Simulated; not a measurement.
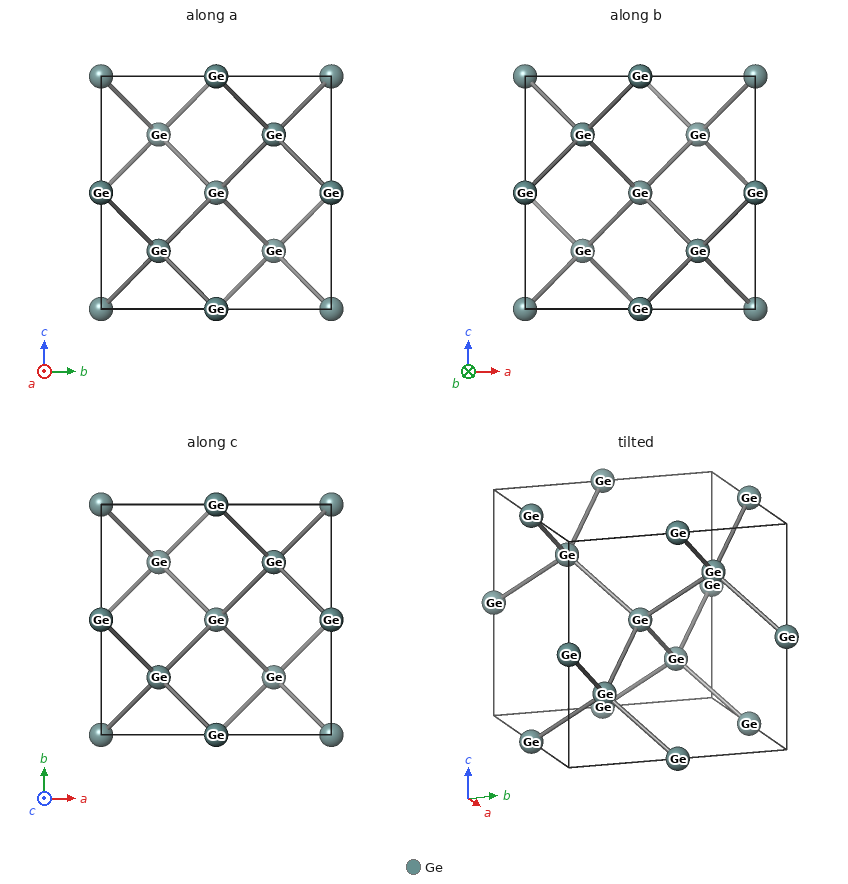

Drawn in the ball-and-stick manner and seen along the a axis, along the b axis, along the c axis and slightly off an axis. Atoms at the boundary of the drawn cell (a repeat of the simulation cell) (the box) are drawn once for each face, edge or corner they touch.

Lattice parameters: a = 5.674 Å, b = 5.674 Å, c = 5.730 Å, α = 90.00°, β = 90.00°, γ = 90.00°. Put a along x and b in the xy plane.

Q: Record the structure as a POSCAR file.

A:
```
Ge
1.0
     5.674    0.000    0.000
     0.000    5.674    0.000
     0.000    0.000    5.730
Ge
8
Direct
  0.5000 0.0000 0.0000
  0.7500 0.2500 0.2500
  0.0000 0.5000 0.0000
  0.2500 0.7500 0.2500
  0.0000 0.0000 0.5000
  0.2500 0.2500 0.7500
  0.5000 0.5000 0.5000
  0.7500 0.7500 0.7500
```

Starting structure: a structure type filled with this element by a generator (whether the element takes this form wasn't checked). The cell was then strained or its atoms displaced on purpose. It went into a calculation with the program.

Timing: the run behind this (2 atoms in its input) took 6.3 s of wall time on one NVIDIA H100 GPU, with 2 threads of AMD EPYC 7R13 (Zen 3). The host was shared, and the program was a development build.
